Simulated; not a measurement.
**What a change does: single-point calculation on HfN**

System: HfN (P6/mmm, 2 atoms in the cell).
Method of run A: Kohn-Sham DFT of a periodic cell, r2SCANh, built-in PAW, no spin polarisation.

The structure was built on a prototype by a generator; it need not be a known phase. Text and figures count atoms from 1; the logs count them from 0 in places.

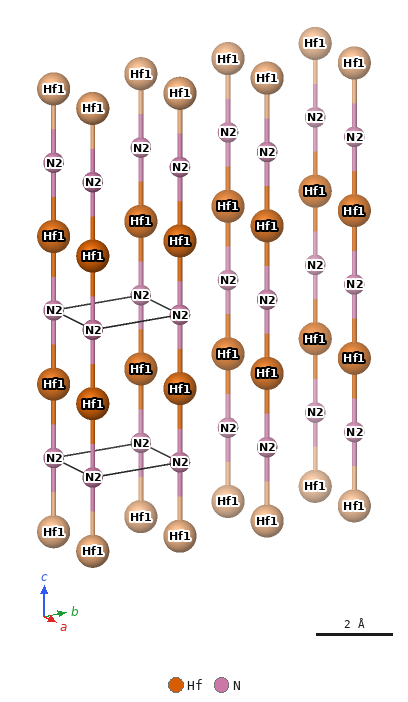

**Figure 1.** The input geometry (ball-and-stick view of the cell of the calculation, repeated 1 × 3 × 2, seen slightly off an axis; neighbours outside the cell are drawn fainter; atoms are numbered from 1 in the order of the input). An atom can appear more than once, as a periodic image.

### Input, run A
```yaml
crystal:
  lattice:
    - [3.43321, 0.0, 0.0]
    - [-1.7166, 2.97324, 0.0]
    - [0.0, 0.0, 3.96982]
  atoms:
    - { symbol: Hf, position: [0.0, 0.0, 0.5] }
    - { symbol: "N", position: [0.0, 0.0, 0.0] }
hamiltonian:
  xc: r2scanh
  pseudopotentials: { kind: paw }
kpoints:
  mp_grid: { grid: [5, 5, 4] }
scf:
  occupations: { method: fermi_dirac, width: 0.05 }
output:
  forces: true
  stress: true
  eigenvalues: true
```

Launched with:
```bash
dft run input.yaml --threads 2 --pin off --max-ram 5632MiB --backend cpu --events-out ev --progress --plain --runs-dir out
```

Hardware: 2 threads of Arm Neoverse V1, 24 GiB of memory available, shared host.

### Output, shortened to warnings, some set-up lines, iterations and results (run A)
```
Warning: output.stress: scf.convergence.dr2_threshold = 1e-7 eV (the SCF's general default) is looser than the 2e-10 eV advised for a printed stress (1e-10 eV for each atom of the cell: 2). What an SCF threshold leaves in a stress goes as its square root, and in the free energy as the threshold itself, and one threshold admits the most on a small cell: of the crystals measured, under no hybrid …
Warning: output.stress: scf.exx.energy_threshold = 1e-6 eV is looser than the 2e-8 eV advised for a stress under a hybrid functional (1e-8 eV for each atom of the cell: 2). Every SCF of the exchange loop can meet its threshold on dr2 while the loop round them stops early: no threshold on dr2 bounds what that leaves in the stress. Set scf.exx.energy_threshold to 2e-8 eV or tighter. The threshold …
Basis set: ecut = 500 eV, 1035 PW (Γ), exchange–correlation on 108×108×120 points (64 copies of the dense FFT grid, shifted against one another)
Symmetry: 24 space group operations
k-points: 15 of 100
Initial density: superposition of atomic densities (neutral atoms: chi_scale 0, normalization atom), corrected by the library's trained network
[...]
SCF iter   1: F=—  HF=-16116.683188 eV  |F-HF|=—  |Δ(HF+E_count)|=         —  Δρ=1.91e-2  dr2=2.10e-1  dr2_τ=4.72e-2  ethr=1.77e-3  ⟨swp⟩=6.0  Hψ=1171  notcnv=0
SCF iter   2: F=—  HF=-16116.705952 eV  |F-HF|=—  |Δ(HF+E_count)|=   2.28e-2  Δρ=1.50e-2  dr2=1.40e-1  dr2_τ=2.90e-2  ethr=6.77e-4  ⟨swp⟩=3.6  Hψ=801  notcnv=0
SCF iter   3: F=—  HF=-16116.694368 eV  |F-HF|=—  |Δ(HF+E_count)|=   1.16e-2  Δρ=4.85e-3  dr2=1.34e-2  dr2_τ=9.73e-4  ethr=4.19e-5  ⟨swp⟩=2.9  Hψ=1189  notcnv=0
SCF iter   4: F=—  HF=-16116.694634 eV  |F-HF|=—  |Δ(HF+E_count)|=   2.65e-4  Δρ=2.73e-3  dr2=3.76e-3  dr2_τ=3.96e-4  ethr=4.19e-5  ⟨swp⟩=2.4  Hψ=571  notcnv=0
SCF iter   5: F=—  HF=-16116.694586 eV  |F-HF|=—  |Δ(HF+E_count)|=   4.78e-5  Δρ=1.12e-3  dr2=6.21e-4  dr2_τ=2.03e-5  ethr=1.21e-5  ⟨swp⟩=2.0  Hψ=556  notcnv=0
[... 16 lines ...]
SCF iter   2: F=—  HF=-16114.553977 eV  |F-HF|=—  |Δ(HF+E_count)|=   6.06e-7  Δρ=5.76e-5  dr2=1.80e-6  dr2_τ=1.90e-7  ethr=2.76e-9  ⟨swp⟩=4.3  Hψ=759  notcnv=0
SCF iter   3: F=—  HF=-16114.553977 eV  |F-HF|=—  |Δ(HF+E_count)|=   1.85e-7  Δρ=2.02e-5  dr2=3.25e-7  dr2_τ=1.82e-8  ethr=2.76e-9  ⟨swp⟩=3.3  Hψ=611  notcnv=0
SCF iter   4: F=—  HF=-16114.553977 eV  |F-HF|=—  |Δ(HF+E_count)|=   2.24e-8  Δρ=1.38e-5  dr2=1.23e-7  dr2_τ=5.65e-9  ethr=8.35e-10  ⟨swp⟩=2.9  Hψ=556  notcnv=0  defer=1
SCF iter   5: F=-16114.553977 eV  HF=-16114.553977 eV  |F-HF|=1.99e-9  |Δ(HF+E_count)|=   1.39e-8  Δρ=2.15e-6  dr2=2.77e-9  dr2_τ=3.70e-10  ethr=3.79e-10  ⟨swp⟩=3.1  Hψ=578  …
SCF 3 converged in 5 iterations: F = -16114.553977 eV  dr2 = 2.77e-9
  Residual-converged pass: ⟨swp⟩=3.7  Hψ=800  notcnv=0  max |occ|·‖R‖ = 2.4e-6 eV (tolerance 2.4e-6 eV)  dr2=3.16e-9  dr2_τ=4.15e-10  dr2_onsite=6.62e-11  max |Δocc| = 3.4e-11
hybrid outer 2: dexx = +7.317e-7 eV, tail = 9.94e-9 eV, Δε = 2.54e-3 eV (about 1.20e-4 eV left of the loop's levels)
hybrid SCF converged: 2 outer / 12 inner (+11 warm-up), last move |dexx| = 7.32e-7 eV, tail = 9.94e-9 eV
Stability not checked: this state was not tested for a lower state beside it, because the functional holds exact exchange (a hybrid, or Hartree-Fock), whose exchange loop this test does not read (fock_operator; see scf.lower_state_search)
Free energy (F): -16114.553977 eV
Frozen-core exchange: fock
Harris-Foulkes:  -16114.553977 eV  (|F-HF|=1.99e-9)
Internal energy: -16114.544432 eV  (E = F + TS)
E sigma→0 (E₀):  -16114.549204 eV
Entropy (-TS):   -0.009544 eV (-4.772 meV/atom)
Fermi energy:    10.432939 eV
--- Per-component energies (eV) ---
  E_band       = -232.769197
  E_kinetic    = 546.520974
  E_local      = -6662.080873  (includes V_loc(G=0)·N_el)
  E_nonlocal   = -1207.295150
  E_hartree    = 3034.328587
  E_xc         = -308.392412
  E_vxc        = -337.785987  (∫ρ·V_xc dr)
  E_exx        = -55.880056  (= α·E_x^exact, valence–valence)
  E_paw        = -7048.869977  (= ΣΔE_a)
  E_vpaw       = 1453.973473  (= ΣTr[D̂ρ^β])
  E_aug_tail   = 0.000016  (compensation charges beyond the density's cutoff)
  E_vtau       = 17.000762  (kinetic-family band-sum trace: ∫τ·v_τ [+ j·A + Jᵃ·Aᵃ] dr)
  E_ewald      = -4413.621738
  E_core_change = 0.746196  (= ΣΔE_core)
  E_smearing   = -0.009544  (= −TS)
  E_closure    = 0.000002  (closes the sum)
  Σ components = -16114.553977   (vs F -16114.553977, Δ=0.00e0)
--- Forces (eV/Å), atoms counted from 1 ---
  atom   1  Hf    -0.00000000     0.00000000     0.00000000
  atom   2  N      0.00000000     0.00000000     0.00000000
  max |Σ_I F_I| component: 1.68e-29 eV/Å
--- Stress (GPa, compression-positive) ---
        1.310740       0.000000       0.000000
        0.000000       1.310740      -0.000000
        0.000000      -0.000000     -11.029543
  P = ⅓ Tr σ = -2.8027 GPa (-28.027 kbar)
```

The input of run B differs as follows (lines with − go, lines with + come):
```diff
-  xc: r2scanh
+  xc: r2scan0
+  write_density: true
+  write_potential: true
+  elf: true
+  volumetric_format: npy
```

What does this change do to the results?

The total energies belong to different methods, so their difference says nothing on which is more stable or more accurate. The pressure goes from −2.80 to −3.38 GPa. The functional changes from r2scanh to r2scan0. The SCF takes 43 iterations against 23. On the same kind of shared host run B took about 1.4 times as long.

### Output, shortened to warnings, some set-up lines, iterations and results (run B)
```
Warning: output.stress: scf.convergence.dr2_threshold = 1e-7 eV (the SCF's general default) is looser than the 2e-10 eV advised for a printed stress (1e-10 eV for each atom of the cell: 2). What an SCF threshold leaves in a stress goes as its square root, and in the free energy as the threshold itself, and one threshold admits the most on a small cell: of the crystals measured, under no hybrid …
Warning: output.stress: scf.exx.energy_threshold = 1e-6 eV is looser than the 2e-8 eV advised for a stress under a hybrid functional (1e-8 eV for each atom of the cell: 2). Every SCF of the exchange loop can meet its threshold on dr2 while the loop round them stops early: no threshold on dr2 bounds what that leaves in the stress. Set scf.exx.energy_threshold to 2e-8 eV or tighter. The threshold …
Basis set: ecut = 500 eV, 1035 PW (Γ), exchange–correlation on 108×108×120 points (64 copies of the dense FFT grid, shifted against one another)
Symmetry: 24 space group operations
k-points: 15 of 100
Initial density: superposition of atomic densities (neutral atoms: chi_scale 0, normalization atom), corrected by the library's trained network
[...]
SCF iter   1: F=—  HF=-16116.688125 eV  |F-HF|=—  |Δ(HF+E_count)|=         —  Δρ=1.94e-2  dr2=2.15e-1  dr2_τ=4.72e-2  ethr=1.77e-3  ⟨swp⟩=6.0  Hψ=1175  notcnv=0
SCF iter   2: F=—  HF=-16116.709065 eV  |F-HF|=—  |Δ(HF+E_count)|=   2.09e-2  Δρ=1.53e-2  dr2=1.45e-1  dr2_τ=2.99e-2  ethr=6.93e-4  ⟨swp⟩=3.7  Hψ=803  notcnv=0
SCF iter   3: F=—  HF=-16116.696468 eV  |F-HF|=—  |Δ(HF+E_count)|=   1.26e-2  Δρ=4.99e-3  dr2=1.46e-2  dr2_τ=1.06e-3  ethr=4.66e-4  ⟨swp⟩=2.5  Hψ=611  notcnv=0
SCF iter   4: F=—  HF=-16116.697010 eV  |F-HF|=—  |Δ(HF+E_count)|=   5.42e-4  Δρ=2.73e-3  dr2=3.41e-3  dr2_τ=4.00e-4  ethr=4.72e-5  ⟨swp⟩=3.1  Hψ=639  notcnv=0
SCF iter   5: F=—  HF=-16116.697005 eV  |F-HF|=—  |Δ(HF+E_count)|=   5.09e-6  Δρ=1.10e-3  dr2=5.07e-4  dr2_τ=2.48e-5  ethr=1.10e-5  ⟨swp⟩=2.2  Hψ=570  notcnv=0
[... 39 lines ...]
SCF iter   9: F=-16111.451598 eV  HF=-16111.451598 eV  |F-HF|=2.31e-10  |Δ(HF+E_count)|=   5.70e-9  Δρ=6.75e-7  dr2=7.70e-10  dr2_τ=3.78e-12  ethr=1.86e-11  ⟨swp⟩=4.1  Hψ=630 …
SCF 5 converged in 9 iterations: F = -16111.451598 eV  dr2 = 7.70e-10
SCF iter   1: F=—  HF=-16111.451598 eV  |F-HF|=—  |Δ(HF+E_count)|=         —  Δρ=2.38e-6  dr2=3.00e-9  dr2_τ=3.11e-10  ethr=3.12e-9  ⟨swp⟩=3.9  Hψ=657  notcnv=0
SCF iter   2: F=-16111.451598 eV  HF=-16111.451598 eV  |F-HF|=3.64e-12  |Δ(HF+E_count)|=  7.13e-10  Δρ=8.63e-7  dr2=2.13e-10  dr2_τ=2.75e-11  ethr=8.50e-12  ⟨swp⟩=4.0  Hψ=880 …
SCF 6 converged in 2 iterations: F = -16111.451598 eV  dr2 = 2.13e-10
  Residual-converged pass: ⟨swp⟩=2.1  Hψ=495  notcnv=0  max |occ|·‖R‖ = 2.4e-6 eV (tolerance 2.4e-6 eV)  dr2=2.14e-10  dr2_τ=2.74e-11  dr2_onsite=7.50e-11  max |Δocc| = 2.3e-15
hybrid outer 5: dexx = +1.074e-9 eV, tail = 7.77e-10 eV, Δε = 1.87e-4 eV (about 4.88e-5 eV left of the loop's levels), ΔF = 1.91e-29 eV/Å (tail 1.42e-29)
hybrid SCF converged: 5 outer / 33 inner (+10 warm-up), last move |dexx| = 1.07e-9 eV, tail = 7.77e-10 eV
Stability not checked: this state was not tested for a lower state beside it, because the functional holds exact exchange (a hybrid, or Hartree-Fock), whose exchange loop this test does not read (fock_operator; see scf.lower_state_search)
Free energy (F): -16111.451598 eV
Frozen-core exchange: fock
Harris-Foulkes:  -16111.451598 eV  (|F-HF|=3.64e-12)
Internal energy: -16111.451385 eV  (E = F + TS)
E sigma→0 (E₀):  -16111.451491 eV
Entropy (-TS):   -0.000213 eV (-0.106 meV/atom)
Fermi energy:    10.375940 eV
--- Per-component energies (eV) ---
  E_band       = -286.093545
  E_kinetic    = 543.980866
  E_local      = -6653.730622  (includes V_loc(G=0)·N_el)
  E_nonlocal   = -1215.640057
  E_hartree    = 3028.332376
  E_xc         = -261.258503
  E_vxc        = -283.706732  (∫ρ·V_xc dr)
  E_exx        = -139.966440  (= α·E_x^exact, valence–valence)
  E_paw        = -7000.953109  (= ΣΔE_a)
  E_vpaw       = 1533.190537  (= ΣTr[D̂ρ^β])
  E_aug_tail   = 0.000016  (compensation charges beyond the density's cutoff)
  E_vtau       = 13.080399  (kinetic-family band-sum trace: ∫τ·v_τ [+ j·A + Jᵃ·Aᵃ] dr)
  E_ewald      = -4413.621738
  E_core_change = 1.405826  (= ΣΔE_core)
  E_smearing   = -0.000213  (= −TS)
  E_closure    = 0.000000  (closes the sum)
  Σ components = -16111.451598   (vs F -16111.451598, Δ=-1.82e-12)
--- Forces (eV/Å), atoms counted from 1 ---
  atom   1  Hf    -0.00000000     0.00000000     0.00000000
  atom   2  N      0.00000000     0.00000000     0.00000000
  max |Σ_I F_I| component: 2.81e-29 eV/Å
--- Stress (GPa, compression-positive) ---
        4.414326      -0.000000       0.000000
        0.000000       4.414326      -0.000000
        0.000000      -0.000000     -18.966357
  P = ⅓ Tr σ = -3.3792 GPa (-33.792 kbar)
```

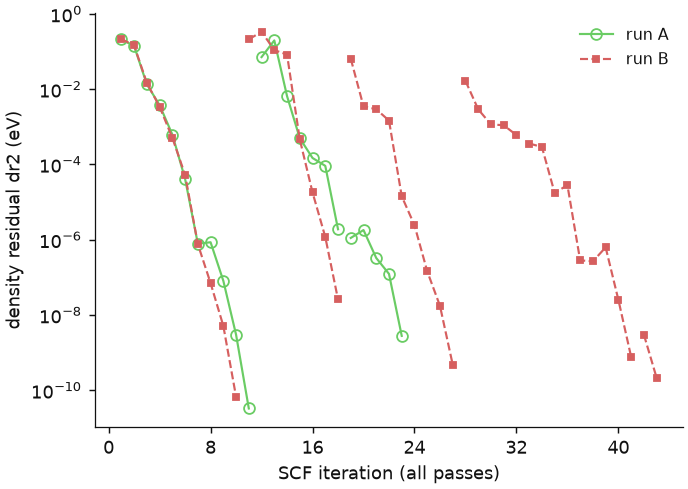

**Figure 2.** Convergence of the two runs: density residual dr2 against the SCF iteration. A break in a curve parts two SCF passes. Run A takes 23 iterations in all, and run B takes 43.

### The two runs side by side

```tsv
quantity	run A	run B
outcome	converged	converged
free energy per atom (eV)	−8057.2770	−8055.7258
energy per atom, smearing taken to zero (eV)	−8057.2746	−8055.7257
gap on the mesh (eV)	0.00	0.00
pressure (GPa)	−2.80	−3.38
largest force (eV/Å)	0.000	0.000
SCF iterations	23	43
irreducible k-points	15	15
plane waves at Γ	1035	1035
wall time (shared host)	23 s	33 s
```

For both runs: Warnings: the exchange loop's threshold is looser than advised for the stress; the SCF threshold is looser than advised for the printed stress. Spin–orbit coupling is left out, which matters for Hf. The cell holds an odd number of electrons but the run has no spin polarisation.
